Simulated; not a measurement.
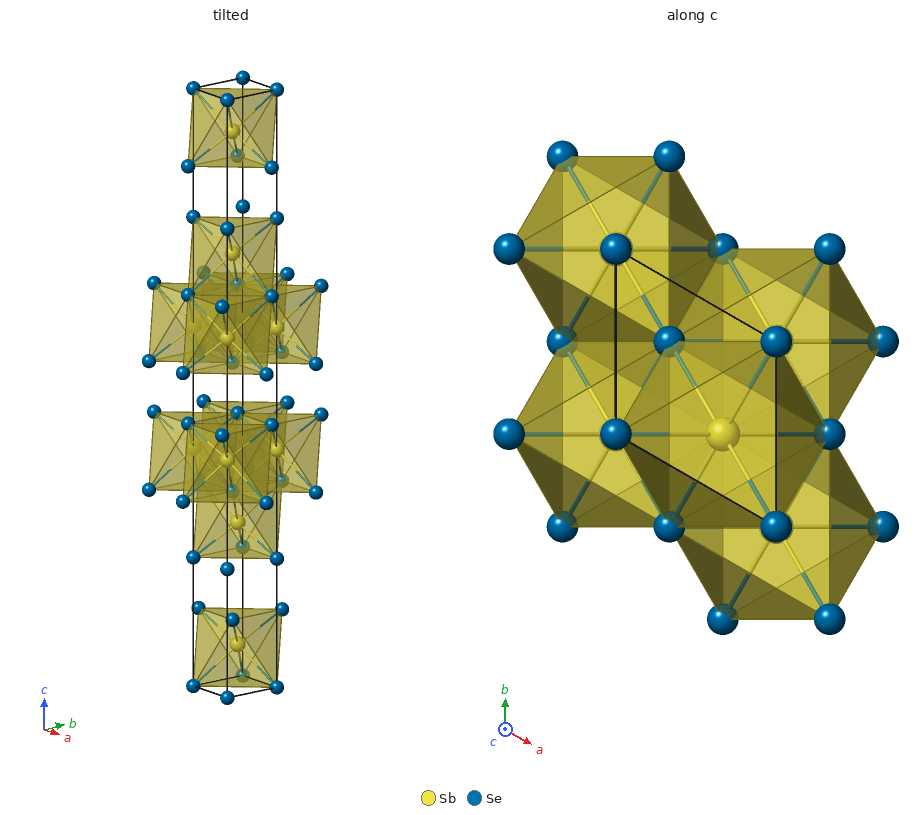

This polyhedral model is shown slightly off an axis and along the c axis. The frame is the conventional unit cell; atoms at its boundary are shown with their periodic copies. Some atoms of the next cells are drawn as well.

Sb2Se3, space group R-3m (No. 166), a = 4.026 Å, b = 4.026 Å, c = 28.991 Å, α = 90.00°, β = 90.00°, γ = 120.00°. The initial geometry was a structure type filled with these elements by a generator (whether the compound takes this form wasn't checked). Earlier steps of the study may have refined or changed the cell and positions. A calculation with the program used it as input.

This one geometry was computed with an electronic-structure code (DFT, plane waves, PAW) at five levels of theory: PBE with spin-orbit coupling, r2SCAN, LDA, HSE06 and PBE0.

Which level gives the highest pressure at this volume, and what does that say about its equilibrium volume?

Answer. Highest: PBE with spin-orbit coupling (2.2 GPa), which points to the largest equilibrium volume. Lowest, with the smallest volume: LDA (-2.1 GPa). Levels within 0.5 GPa of each other can't be told apart.

How does the band gap change with the level of theory?

Answer. LDA: a gap of 0.08 eV, direct; PBE with spin-orbit coupling: a gap of 0.10 eV, direct; r2SCAN: a gap of 0.17 eV, direct; HSE06: a gap of 0.30 eV, direct; PBE0: a gap of 0.78 eV, direct.

Collect the results in a table.

Answer.
| level | cutoff (eV) | k-mesh of the run's cell | gap (eV) | pressure (GPa) |
| --- | --- | --- | --- | --- |
| PBE with spin-orbit coupling | 420 | 8×8×8 | 0.10 | 2.2 |
| r2SCAN | 500 | 8×8×8 | 0.17 | 1.0 |
| LDA | 420 | 8×8×8 | 0.08 | -2.1 |
| HSE06 | 420 | 4×4×4 | 0.30 | -0.1 |
| PBE0 | 420 | 4×4×4 | 0.78 | -0.1 |

Gaps are taken on the k-mesh or band path of each run.

Timing: 5 timed runs behind this (inputs of 5 atoms) needed 4.8 s to 2.3 min of wall time each (median 33 s), on 4 threads of Intel Xeon Platinum 8488C (Sapphire Rapids). For example: LDA single point, 4.8 s; r2SCAN single point, 9.7 s; HSE06 single point, 97 s; PBE0 single point, 2.3 min. Launch command: `dft run input.yaml --threads 4 --pin off --max-ram 7372MiB --backend cpu --events-out ev --progress --plain --runs-dir out`. The times give a sense of scale, and aren't a controlled comparison. The hosts were shared with other jobs. The program was a development build.
